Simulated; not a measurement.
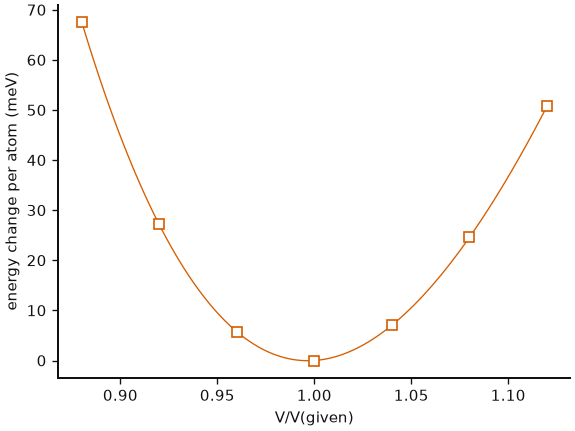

Plotted: energy change per atom against V/V(given).

How it was computed, with an electronic-structure code: plane-wave DFT, scalar-relativistic PAW made under PBE with cores redone for the functional, no dispersion; the given relaxed cell is scaled uniformly, energy at zero smearing counts from the unscaled cell, pressure at the given Fermi-Dirac smearing is positive in compression. Level: RPBE, no spin polarisation.

Question: For which of these solids was it computed?
A. Cd, Fm-3m (No. 225), 24.4 Å³/atom
B. P, P6_3/mmc (No. 194), 15.0 Å³/atom
C. Rb, Fm-3m (No. 225), 101.1 Å³/atom

Answer: B, P: energy change per atom from 0.00 meV to 67.67 meV, V0 14.91 Å³/atom, B0 86.5 GPa. The others give: Cd, energy change per atom from 0.00 meV to 43.49 meV, V0 24.35 Å³/atom, B0 31.3 GPa; Rb, energy change per atom from 0.00 meV to 13.13 meV, V0 101.1 Å³/atom, B0 2.35 GPa.

Timing: 21 timed runs behind this (RPBE equation of state) took 0.63 to 3.5 s of wall time each (median 1.3 s), on 2 threads of various AMD EPYC and Intel Xeon processors. The hosts were shared with other jobs. The program was a development build.
